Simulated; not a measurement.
System: simple cubic B, space group Pm-3m, 1 atom in the cell.

```xyz
1
Lattice="1.8852 0.0000 0.0000 0.0000 1.8852 0.0000 0.0000 0.0000 1.8852" Properties=species:S:1:pos:R:3 pbc="T T T"
B     0.9426    0.9426    0.9426
```

Computed with an electronic-structure code: LDA, built-in PAW, no spin polarisation, no spin-orbit coupling, 14×14×14 k mesh, 420 eV cutoff, Fermi-Dirac smearing of 0.05 eV.

What does the calculation give for the electronic structure? The path is Γ–X–M–Γ–R–X|M–R.

A metal: 2 bands cross the Fermi level along this path. Bands cross the Fermi level on Γ–X, M–Γ, Γ–R, R–X and M–R, and not on X–M. At M the nearest levels lie 1.92 eV below and 4.49 eV above the Fermi level.

The PAW data sets were made with another functional. The cell is at −7 GPa in this functional. The cell was built by a generator and needn't be a form met in nature.

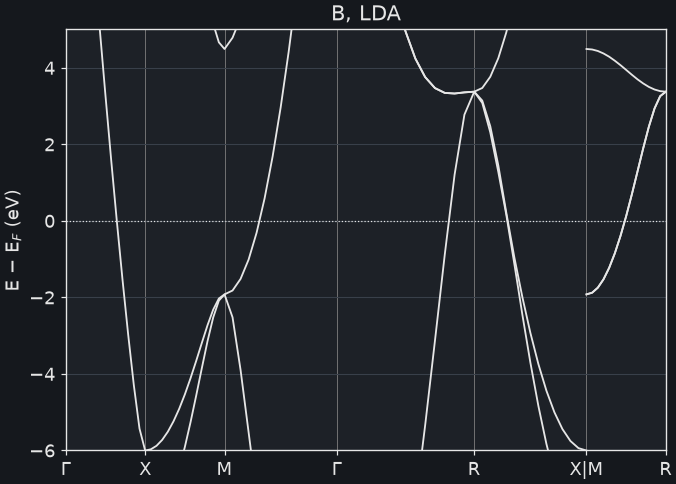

Band structure. Energies are counted from the Fermi level.

The LDA band structure behind this took 0.56 s (wall time) on 2 threads of Arm Neoverse V2, with a peak memory of 0.23 GiB. Command: `dft run input.yaml --threads 2 --pin off --max-ram 5632MiB --backend cpu --events-out ev --progress --plain --runs-dir out`. The host was shared, and the program was a development build.
